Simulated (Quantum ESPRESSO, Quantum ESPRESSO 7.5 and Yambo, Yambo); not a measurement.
## Sb (buckled honeycomb monolayer): Bethe-Salpeter spectra with Yambo

Wanted: excitons and ε₂ of Sb (buckled honeycomb monolayer), with cost.

Method: PBE and many-body steps on it, plane waves, in Quantum ESPRESSO 7.5 and Yambo 5.3.0.

## 1. The structure

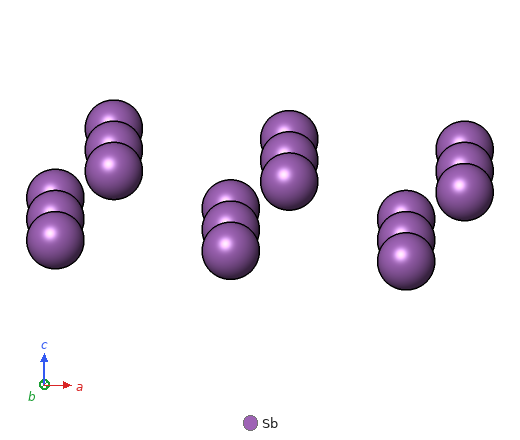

Start, viewed nearly edge on; antimony purple. 3×3×1 cells are drawn.

The cell holds 2 atoms: 2 Sb. Cell: a = 4.127 Å, b = 4.127 Å, c = 14.000 Å, α = 90.0°, β = 90.0°, γ = 120.0°. Vacuum lies along c.

The structure was relaxed with PBE. The runs that relaxed it are not among those shown. Spin-orbit coupling is left out unless a step names it.

## 2. Empty states on the mesh, 6×6×1 mesh, 112 bands

This step: Quantum ESPRESSO 7.5; DFT, PBE, plane waves, norm-conserving pseudopotentials.

The sums over transitions need many empty states on a uniform mesh; this step solves for them.

Input file pw.in:

```
&control
  calculation = 'nscf'
  prefix = 'x'
  outdir = 'o'
  pseudo_dir = 'pseudo'
/
&system
  ibrav = 0
  nat = 2
  ntyp = 1
  ecutwfc = 72.0
  nbnd = 112
  force_symmorphic = .true.
/
&electrons
  conv_thr = 1e-9
  electron_maxstep = 80
  diago_full_acc = .true.
  diago_thr_init = 5e-6
/
ATOMIC_SPECIES
  Sb 121.76 Sb.upf
CELL_PARAMETERS angstrom
  4.1271537147 -0.0000000002 0.0000000000
  -2.0635768572 3.5742199623 0.0000000000
  0.0000000000 0.0000000000 14.0000000000
ATOMIC_POSITIONS crystal
  Sb 0.3333333333 0.6666666667 0.4415839531
  Sb 0.6666666667 0.3333333333 0.5584160469
K_POINTS automatic
  6 6 1 0 0 0
```

On the command line:

```bash
$ OMP_NUM_THREADS=1 mpirun -n 4 pw.x -nk 4 -in pw.in > pw.out
```

What it wrote:

```text
Program PWSCF v.7.5 starts

     This program is part of the open-source Quantum ESPRESSO suite
     for quantum simulation of materials; please cite
         "P. Giannozzi et al., J. Phys.:Condens. Matter 21 395502 (2009);
         "P. Giannozzi et al., J. Phys.:Condens. Matter 29 465901 (2017);
         "P. Giannozzi et al., J. Chem. Phys. 152 154105 (2020);
     in publications or presentations arising from this work. More details at

     Atomic positions and unit cell read from directory:
     o/x.save/

     Message from routine setup:
[...]
k = 0.0000 0.3849 0.0000 ( 14386 PWs)   bands (ev):

[...]
29.7380  30.3750  31.0832  31.3655  31.4830  31.6479  31.9920  32.3360
    32.4328  32.5446  33.0854  33.5197  33.6340  34.0188  34.2233  34.6954

          k =-0.0000-0.5774 0.0000 ( 14356 PWs)   bands (ev):

     [... further k-points ...]

     highest occupied, lowest unoccupied level (ev):    -0.5687    0.7370

     XML data file, pseudopotentials, collected wavefunctions

=------------------------------------------------------------------------------=
   JOB DONE.
=------------------------------------------------------------------------------=
```

Run time: 45 s. Hardware: 4 MPI ranks of Arm Neoverse V1, shared host; peak memory 0.84 GiB.

Numbers from this step:

- gap: 1.306 eV
- k of the valence top: 0, 0, 0
- k of the conduction bottom: 0, 0.3333, 0
- least direct gap: 1.560 eV
- k points computed: 7
- lowest point of the top converged band, above the valence top: 34.18 eV

On this mesh the gap is 1.306 eV.

The density comes from a self-consistent run that is not shown.

## 3. Conversion and set-up

This step: Yambo 5.3.0; conversion and set-up on PBE, plane waves, norm-conserving pseudopotentials.

The states are converted to the many-body program's format and the q mesh is built.

On the command line:

```bash
$ (cd o/x.save; p2y > p2y.log; mv SAVE ../..); yambo > setup.log
```

What it wrote:

```text
 Yambo, version 5.3.0

 [02] CORE Variables Setup
 =========================

  [02.01] Unit cells
  ==================

  Cell kind             :  HCP
  Atoms in the cell     :  Sb
  number of Sb atoms    :  2

  List of atomic masses
  Mass of Sb    :  121.7600

  List of atomic coordinates    : [cc]
  Sb1       : -0.20099E-09   4.5029       11.683      order 1
  Sb2       :   3.89960   2.25143  14.77355  order 2

  Alat factors          :   7.79919   6.75430  26.45617 [a.u.]
  Direct lattice volume :   1393.66    [a.u.]
  Direct lattice vectors:  A[ 1 ]  A[ 2 ]  A[ 3 ]
[...]
BZ  Q-points                                      :   36

 K/Q-points units:
 rlu = crystal or reduced units; cc = cartesian coordinates; iku = interal k-units

 Q [1]          [rlu]:  0.000000  0.000000  0.000000
 Q [2]          [rlu]: -0.16529E-16  0.16667       0.0000
 Q [3]          [rlu]: -0.33057E-16  0.33333       0.0000
 Q [4]          [rlu]:  0.49586E-16 -0.50000       0.0000
 Q [5]          [rlu]:  0.166667  0.166667  0.000000
 Q [6]          [rlu]:  0.166667  0.333333  0.000000
 Q [7]          [rlu]:  0.333333  0.333333  0.000000

  [03.01] X indexes
  =================

   [03.01.01] Sigma indexes
   ========================

 [06] Game Over & Game summary
```

## 4. Screening and self-energy, 6×6×1 mesh, 112 bands, screening to 129.3 eV

G0W0 replaces the xc potential by the self-energy, built once from these orbitals. Only a window of levels is corrected, while the sums run over the empty bands that the input names.

This step: G0W0 on PBE, plane waves, norm-conserving pseudopotentials.

Input file gw1.in:

```
HF_and_locXC
gw0
dyson
ppa
em1d
rim_cut
rim_w
RandQpts= 3000000
RandGvec= 100 RL
CUTGeo= "slab z"
RandGvecW= 9 RL
EXXRLvcs= 72 Ry
VXCRLvcs= 288 Ry
Chimod= "HARTREE"
% BndsRnXp
 1 | 112 |
%
NGsBlkXp= 9.5 Ry
% LongDrXp
 1 | 1 | 0 |
%
% GbndRnge
 1 | 112 |
%
DysSolver= "n"
ExtendOut
PPAPntXp= 27.21138 eV
% QPkrange
 1 | 7 | 13 | 18 |
%
```

On the command line:

```bash
$ OMP_NUM_THREADS=1 mpirun -n 4 yambo -F gw1.in -J gw1 -C gw1 > gw1.log
```

What it wrote:

```text
 Yambo, version 5.3.0

 [02] CORE Variables Setup
 =========================

  [... cell, symmetries and grids as in the set-up ...]

  [02.05] Energies & Occupations
  ==============================

  [X] === General ===
  [X] Electronic Temperature                        :  0.000000  0.000000 [eV K]
  [X] Bosonic    Temperature                        :  0.000000  0.000000 [eV K]
  [X] Finite Temperature mode                       : no
  [X] El. density                                   :  0.14527E+24 [cm-3]
[...]
Sc bands terminator                              : no
  Sx RL components                                 :  14423

  QP @ state[ 1 ] K range                          :   1   7
  QP @ state[ 1 ] b range                          :  13  18
  GF energies kind                                 : Perdew, Burke & Ernzerhof(X)+Perdew, Burke & Ernzerhof(C)
  GF WF`s kind                                     : Perdew, Burke & Ernzerhof(X)+Perdew, Burke & Ernzerhof(C)
  Xs energies kind                                 : Perdew, Burke & Ernzerhof(X)+Perdew, Burke & Ernzerhof(C)
  Xs WF`s kind                                     : Perdew, Burke & Ernzerhof(X)+Perdew, Burke & Ernzerhof(C)

 [14] Game Over & Game summary
```

Numbers from this step:

- G0W0 gap on the mesh: 2.306 eV
- starting gap on the mesh: 1.306 eV
- k of the valence top: 0, 0, 0
- k of the conduction bottom: 0, 0.3333, 0
- least direct G0W0 gap on the computed points: 2.690 eV

The gap on the mesh goes from 1.31 eV to 2.31 eV, a correction of +1.00 eV.

The gap opens by 1.000 eV; the next steps shift the empty bands rigidly by 1.130 eV, the correction at the start's least direct gap.

## 5. Excitons

Optical absorption needs the electron-hole interaction, solved here in a basis of vertical transitions on the mesh.

This step: Bethe-Salpeter equation on PBE with a scissors shift, plane waves, norm-conserving pseudopotentials.

Input file bse2.in:

```
optics
bss
bse
em1s
dipoles
rim_cut
rim_w
RandQpts= 3000000
RandGvec= 100 RL
CUTGeo= "slab z"
RandGvecW= 9 RL
Chimod= "HARTREE"
BSKmod= "SEX"
BSEmod= "resonant"
BSSmod= "d"
BSENGexx= 30 Ry
BSENGBlk= 6 Ry
% BSEQptR
 1 | 1 |
%
% BSEBands
 13 | 21 |
%
% BEnRange
 0 | 8 | eV
%
% BDmRange
 0.1 | 0.1 | eV
%
BEnSteps= 161
% BLongDir
 1 | 0 | 0 |
%
% BndsRnXs
 1 | 60 |
%
NGsBlkXs= 6 Ry
% LongDrXs
 1 | 1 | 0 |
%
% KfnQP_E
 1.13 | 1.0 | 1.0 |
%
WRbsWF
```

On the command line:

```bash
$ OMP_NUM_THREADS=1 mpirun -n 4 yambo -F bse2.in -J bse2 -C bse2 > bse2.log
```

What it wrote:

```text
 Yambo, version 5.3.0

 [02] CORE Variables Setup
 =========================

  [... cell, symmetries and grids as in the set-up ...]

  [02.05] Energies & Occupations
  ==============================

  [X] === General ===
  [X] Electronic Temperature                        :  0.000000  0.000000 [eV K]
  [X] Bosonic    Temperature                        :  0.000000  0.000000 [eV K]
  [X] Finite Temperature mode                       : no
  [X] El. density                                   :  0.14527E+24 [cm-3]
  [X] Fermi Level                                   : -0.568718 [eV]

  [X] === Gaps and Widths ===
  [X] Conduction Band Min                           :  1.305737 [eV]
  [X] Valence Band Max                              :  0.000000 [eV]
  [X] Filled Bands                                  :  15
  [X] Empty Bands                                   :   16  112
  [X] Direct Gap                                    :  1.559885 [eV]
  [X] Direct Gap localized at k                     :  1
  [X] Indirect Gap                                  :  1.305737 [eV]
  [X] Indirect Gap between kpts                     :  1  3
  [X] Last valence band width                       :  1.758542 [eV]
  [X] 1st conduction band width                     :  0.894916 [eV]

 [03] Transferred momenta grid and indexing
 ==========================================

 [BZ sampling] Q-grid is User defined and/or read from the database

 IBZ Q-points                                      :   7
 BZ  Q-points                                      :   36

 K/Q-points units:
 rlu = crystal or reduced units; cc = cartesian coordinates; iku = interal k-units

 Q [1]          [rlu]:  0.000000  0.000000  0.000000
 Q [2]          [rlu]: -0.16529E-16  0.16667       0.0000
 Q [3]          [rlu]: -0.33057E-16  0.33333       0.0000
 Q [4]          [rlu]:  0.49586E-16 -0.50000       0.0000
 Q [5]          [rlu]:  0.166667  0.166667  0.000000
 Q [6]          [rlu]:  0.166667  0.333333  0.000000
 Q [7]          [rlu]:  0.333333  0.333333  0.000000

  [03.01] X + BSE indexes
  =======================

   [03.01.01] Sigma indexes
   ========================

 [04] Coloumb potential Random Integration (RIM)
 ===============================================

 Performing RIM of v_slab

  [04.01] RIM initialization
  ==========================

  * Diagonal components only detected *

  8 x (sBL volume)        :  0.039552 [a.u.]
  sBZ random points       :  3000000
  Points outside the sBZ  :  24000829
  RL volume               :  0.177985 [a.u.]
  Integrated volume       :  0.177979 [a.u.]

  [04.02] RIM integrals
  =====================

  Gamma point sphere radius             :  0.036404 [a.u.]
  Points outside the sphere             :  2398884
  [Int_sBZ(q=0) 1/q^2]*(Vol_sBZ)^(-1/3) =:  7.385834
                                 should be <:  7.795600

  Summary of Coulomb integrals for non-metallic bands |Q|[au] RIM/Bare

  Q [1] 0.100000E-4 0.947436 * Q [2] 0.155042 0.954387
  Q [5] 0.268540 1.010257 * Q [3] 0.310083 1.014493
  Q [6] 0.410202 1.014737 * Q [4] 0.465125 1.013090
  Q [7] 0.537080 1.010659
  Non-periodic chartesian directions : none
  Optical renormalization            :  26.45617 [au]
  Polarizability dimension           : length

 [05] Coloumb potential CutOffslab
 =================================

 Cut directionsZ
 Slab Cutoff:Z
 Symmetry test passed : yes

 [WARNING] [Xs] User bands 1-60 break level degeneracy

 [06] External/Internal QP corrections
 =====================================

 [QP_apply] Action to be applied: USER defined scissor

  [06.01]  QP corrections report
  ==============================

  [K+QP] === General ===
  [K+QP] Electronic Temperature                     :  0.000000  0.000000 [eV K]
  [K+QP] Bosonic    Temperature                     :  0.000000  0.000000 [eV K]
  [K+QP] Finite Temperature mode                    : no
  [K+QP] El. density                                :  0.14527E+24 [cm-3]
  [K+QP] Fermi Level                                :  0.000000 [eV]

[...]
=============================

 [WR./bse2//ndb.em1s]------------------------------------------------------------
  Brillouin Zone Q/K grids (IBZ/BZ)                :    7   36    7   36
  RL vectors                                       :  17175 [WF]
  Coulomb cutoff potential                         : slab z
  Electronic Temperature                           :  0.000000 [K]
  Bosonic    Temperature                           :  0.000000 [K]
  Static diel. fun.  energies                      : Perdew, Burke & Ernzerhof(X)+Perdew, Burke & Ernzerhof(C)
  wavefunctions                                    : Perdew, Burke & Ernzerhof(X)+Perdew, Burke & Ernzerhof(C)
  Global Gauge                                     : length
  X matrix size                                    :  315
  X band range                                     :    1   60
  X e/h energy range                               : -1.000000 -1.000000 [eV]
  X Time ordering                                  : T
  X Hxc Kernel                                     : HARTREE
  X Drude frequency                                :  0.000000  0.000000
  X poles                                          :  100.0000 [o/o]
  RL vectors in the sum                            :  17175
  [r,Vnl] included                                 : yes
  Field direction                                  :  0.707107E-5  0.707107E-5   0.00000
  BZ energy Double Grid                            : no
  BZ energy DbGd points                            : 0
  BZ Q point size factor                           : -1.000000
  X Optical Averaged directions                    : none

 [09] Bethe Salpeter Equation driver
 ===================================

 [WARNING] Coulomb cutoff at q=0. Default/Suggested Lkind= bar

  [09.01] Bethe Salpeter Equation @q1
  ===================================

   [09.01.01] Transition pre-analysis @q1
   ======================================

   [09.01.02] Transition Groups build-up @q1
   =========================================

   [BSK] Transition groups (total):  14
   [BSK] Size (resonant):   648
   [BSK]         (total):   648
   [BSK] N. of matrices :  1

   [09.01.03] Loading Dipoles @q1
   ==============================

   [09.01.04] Independent Particles properties @q1
   ===============================================

   Optical renormalization       :  26.45617 [a.u.]
   Polarizability dimension      : length

   ==========================================================

   [BSE] Exchange components :   3875
   [BSE] Correlation components :   315  1523

    [09.01.05.01] RIM-W interpolation
    =================================

    [WARNING] RIM-W works only for 2D semiconductors with slab cutoff
    Found compatible q grid: 2D
    q_min[ 1 ]:  0.16667      0.18706E-11   0.0000     [rlu]
     0.166667  0.083333  0.000000 [iku]
    q_min[ 2 ]:  0.16529E-16  0.16667       0.0000     [rlu]
     0.93261E-11  0.16667       0.0000     [iku]
    G-vectors :  13
    G-vectors loaded:  139
    Number of interpolated frequencies:  1

    Evaluating coefficients q = 0

    [09.01.05.02] RIM-W integrals
    =============================

    8 x (sBL volume)        :  0.039552 [a.u.]
    sBZ random points       :  3000000
    Points outside the sBZ  :  24000829
    RL volume               :  0.177985 [a.u.]
    Integrated volume       :  0.177979 [a.u.]

    [09.01.05.03] RIM integrals
    ===========================

    Comparison between head Wc = W - v averages: < Wc > [au] RIM-W/RIM

     < -Wc [Q = 1] > 0.345930E-1 0.530369E-4 * < -Wc [Q = 2] > 0.005605 0.005453
     < -Wc [Q = 3] > 0.001109 0.001088 * < -Wc [Q = 4] > 0.379125E-3 0.374983E-3
     < -Wc [Q = 5] > 0.001605 0.001574 * < -Wc [Q = 6] > 0.542107E-3 0.536922E-3
     < -Wc [Q = 7] > 0.255028E-3 0.253482E-3

    Comparison between head Wc = W - v averages: < Wc > [au] RIM-W/RIM

     < -Wc [G = 1,G`=0] > 0.345930E-1 0.530369E-4 * < -Wc [G = 2,G`=0] >-0.001566 0.000000
     < -Wc [G = 3,G`=0] >-0.001566 0.000000 * < -Wc [G = 4,G`=0] > 0.194795E-4  0.00000
     < -Wc [G = 5,G`=0] > 0.194941E-4  0.00000 * < -Wc [G = 6,G`=0] > 0.690520E-4  0.00000
     < -Wc [G = 7,G`=0] > 0.690340E-4  0.00000 * < -Wc [G = 8,G`=0] >-0.480435E-5  0.00000
     < -Wc [G = 9,G`=0] >-0.522763E-5  0.00000 * < -Wc [G = 10,G`=0] >-0.487214E-5  0.00000
     < -Wc [G = 11,G`=0] >-0.497529E-5  0.00000 * < -Wc [G = 12,G`=0] >-0.537040E-5  0.00000
     < -Wc [G = 13,G`=0] >-0.505183E-5  0.00000

    [09.01.05.04] Screened interaction header I/O
    =============================================

    [09.01.05.05] Main kernel loop
    ==============================

    [09.01.05.06] Wave-Function Phases
    ==================================

    [BSE] WF phases found       :  77.51323 [o/o]

   [09.01.06] BSE solver(s) @q1
   ============================

   [09.01.07] Diago Solver @q1
   ===========================

 [12] Game Over & Game summary
```

This step gave:

```
transitions in the window                                      : 648
direct gap of the transition levels                            : 2.690 eV
lowest state                                                   : 1.894 eV
first strong exciton (over a fiftieth of the strongest listed) : 1.894 eV
binding of the lowest state below the direct gap               : 0.7960 eV
```

The lowest state lies at 1.894 eV, 0.796 eV under the direct gap.

Lines within 3 meV are set at the lowest of them, and the highest group, which the list may cut short, is left out; lines within 3 meV are set at the lowest of them, and the highest group, which the list may cut short, is left out. Exciton lines, with heights relative to the strongest:

```csv
position (eV),lines merged,"strength, relative"
1.894,2,96
2.405,2,33
2.452,2,0.0
2.461,1,0.0
2.477,1,0.0
2.492,1,0.0
2.571,1,0.0
2.584,2,5.5
2.600,1,2.9
2.629,2,100
2.641,2,30
2.657,1,0.0
2.664,1,0.0
2.672,1,0.0
```

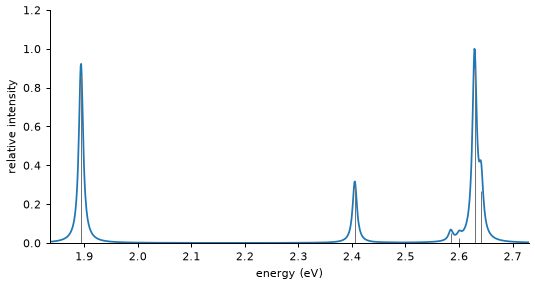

The exciton spectrum, broadened with Lorentzians of width 0.0097 eV; bars mark the lines.

The Im polarisability of the sheet has structure finer than the step of the table below, so its rows give means over 0.5 eV, whole bins alone (the curve runs from 0 to 8 eV). Peaks (eV: height): BSE 1.90: 41.3, 2.65: 59.5, 3.50: 30.9; no electron-hole interaction 2.70: 28.8, 3.45: 47.5, 3.70: 38.1, 4.35: 35.5, 5.50: 11.9.

Sheet polarisability (bohr); field along x; broadening 0.1 eV; transition window only. Limits: finite bands, cutoff and mesh; exchange with frozen shells missing; no spin-orbit coupling; exciton not shown settled in the k mesh. The Im polarisability of the sheet by photon energy; means over each step:

```csv
photon energy (eV),BSE,no electron-hole interaction
0.5,0.466,0.195
1.0,0.953,0.289
1.5,4.49,0.487
2.0,21.0,1.13
2.5,34.0,11.4
3.0,18.8,10.1
3.5,17.7,33.7
4.0,6.06,17.1
4.5,6.26,18.4
5.0,4.52,8.24
5.5,2.91,8.03
6.0,1.99,5.20
6.5,1.22,3.76
7.0,3.10,1.77
7.5,1.20,2.11
```

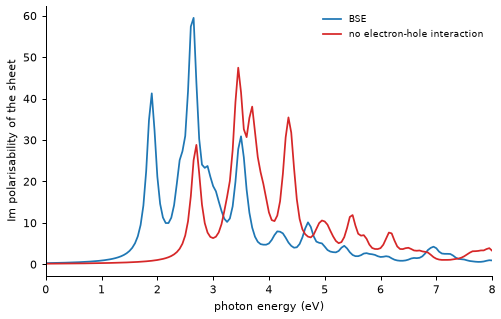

Im polarisability of the sheet against photon energy.

(Part 1 of 4 ends here.)

[Paths, hosts, dates, memory and timing lines, banners, echoed tables and standing remarks are left out of the program output.]

[Logs are printed without paths, hosts, clocks, repeated set-up lines and the standing remarks that a program may print on its own settings, such as how far it seeks lower states.]

[Runs of the session that timed out or met a known fault of the program may be left out.]

[Hosts, paths, dates, database ids (printed as entryN), source tags and the programs' standing remarks are cut or masked in the printed files.]
